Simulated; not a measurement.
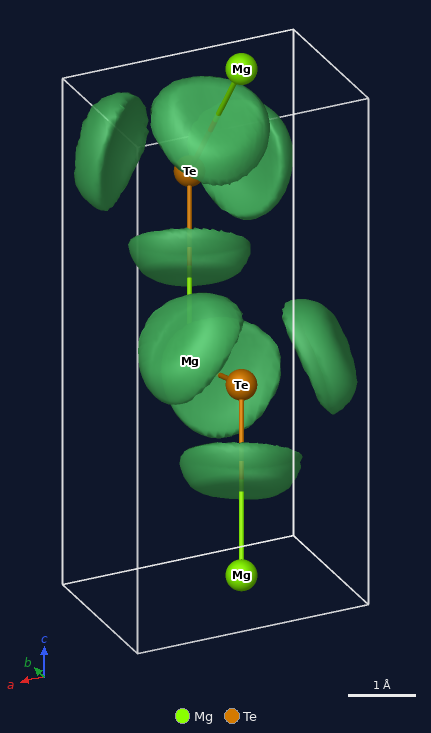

MgTe. Isosurface of the electron localisation function at 0.75 (green), seen at an oblique angle. Core shells and regions of very low density are left out. Sticks mark near contacts.

Space group P6₃mc; started from the wurtzite prototype, which need not be the ambient phase; changed on purpose from its base cell (hydrostatic strain +4.0%); computed pressure about −3 GPa in this cell.

Method: DFT, r2SCAN, plane waves, PAW.

In a PAW calculation such maps are meaningful between the atoms, not at the nuclei.

### Describe the localisation domains.

At this value the surface marks out eight lobes of the valence shell of Te pointing towards Mg (polar bonds), counted in one cell of 4 atoms. Regions shared between cells count once.

Values along some short contacts:
Mg–Te (2.91 Å): the ELF peaks at about 0.85 in the valence shell of Te, 1.5 Å from its nucleus, and is about 0.85 at the midpoint.

### Does the calculation make it a metal, or give it a gap?

It is gapped, with a Kohn–Sham gap of 2.6 eV at the computed k-points, an upper bound to the gap of this method.

The r2SCAN single point behind this (4 atoms in its input) took 13 s of wall time on 4 threads of Intel Xeon at 2.5 GHz (Skylake/Cascade Lake), with a peak memory of 0.71 GiB. The command was `dft run input.yaml --threads 4 --pin off --max-ram 4608MiB --backend cpu --events-out ev --progress --plain --runs-dir out`. The host was shared with other jobs. The program was a development build.
